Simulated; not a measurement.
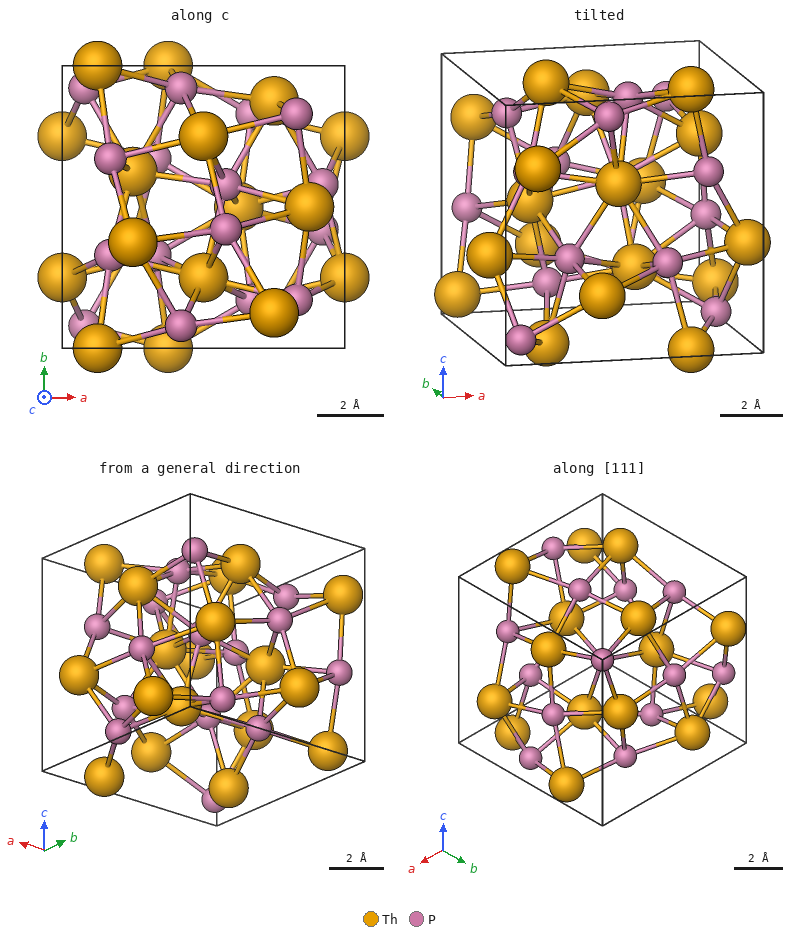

Crystal structure, ball-and-stick style, seen along the c axis, slightly off an axis, from a general direction and along [111]. The parallelepiped is the conventional unit cell.

Cell parameters: a = 8.600 Å, b = 8.600 Å, c = 8.600 Å, α = 90.00°, β = 90.00°, γ = 90.00°.

Question: Formula?

Answer: Th$_{3}$P$_{4}$. The cell holds 12 Th, 16 P, counting shared atoms by their share.

Question: Give the crystal system and centring.

Answer: Body-centred cubic.

Question: To which atoms is each P bonded?

Answer: Each P has six Th in a distorted octahedral arrangement at about 2.9 to 3.0 Å.

Question: How far does the bonding extend?

Answer: The bonds build a three-dimensional framework.

Its origin is a structure as deposited in the Crystallography Open Database. Earlier steps of the study may have refined or changed the cell and positions. The program was used for an electronic-structure calculation on it.

The run behind this (14 atoms in its input) took 36 s (wall time) on one thread of Intel Xeon 6975P-C (Granite Rapids). The host was shared, so the time is rough. The program was a development build.
